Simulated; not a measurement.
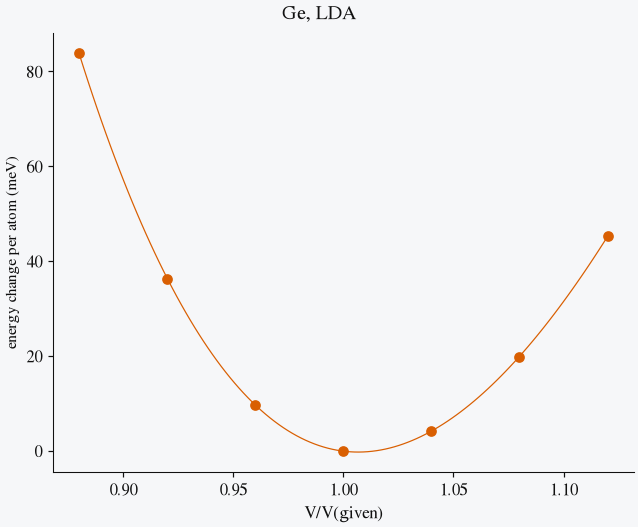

The figure shows the energy change per atom against V/V(given) for Ge, space group Fm-3m (No. 225).

The given structure:
```cif
data_structure
_symmetry_space_group_name_H-M 'P 1'
_symmetry_Int_Tables_number 1
_cell_length_a 2.9478
_cell_length_b 2.9478
_cell_length_c 2.9478
_cell_angle_alpha 60.000
_cell_angle_beta 60.000
_cell_angle_gamma 60.000
_cell_volume 18.11
loop_
_atom_site_label
_atom_site_type_symbol
_atom_site_fract_x
_atom_site_fract_y
_atom_site_fract_z
_atom_site_occupancy
Ge1 Ge 0.00000 0.00000 0.00000 1
```

Computed with an electronic-structure code: plane-wave DFT, scalar-relativistic PAW made under PBE with cores redone for the functional, no dispersion; the given relaxed cell is scaled uniformly, energy at zero smearing counts from the unscaled cell, pressure at the given Fermi-Dirac smearing is positive in compression. Level: LDA, no spin polarisation.

```tsv
setting	value
wave cutoff	420 eV
smearing width	0.1 eV
k mesh	15×15×15
```

V(given) is 18.11 Å³/atom.

From this curve and the settings, what does the calculation give for the pressure at the same points?

The pressure falls from 13.30 GPa at V/V(given) 0.88 to −6.57 GPa at 1.12, and changes sign near 1.01.

```tsv
V/V(given)	pressure (GPa)
0.88	13.30
0.92	8.06
0.96	3.86
1.00	0.46
1.04	-2.35
1.08	-4.67
1.12	-6.57
```

Cost: 7 timed runs behind this needed 0.45 to 0.71 s of wall time each (median 0.52 s), on 2 threads (processor not recorded). The program was a development build.
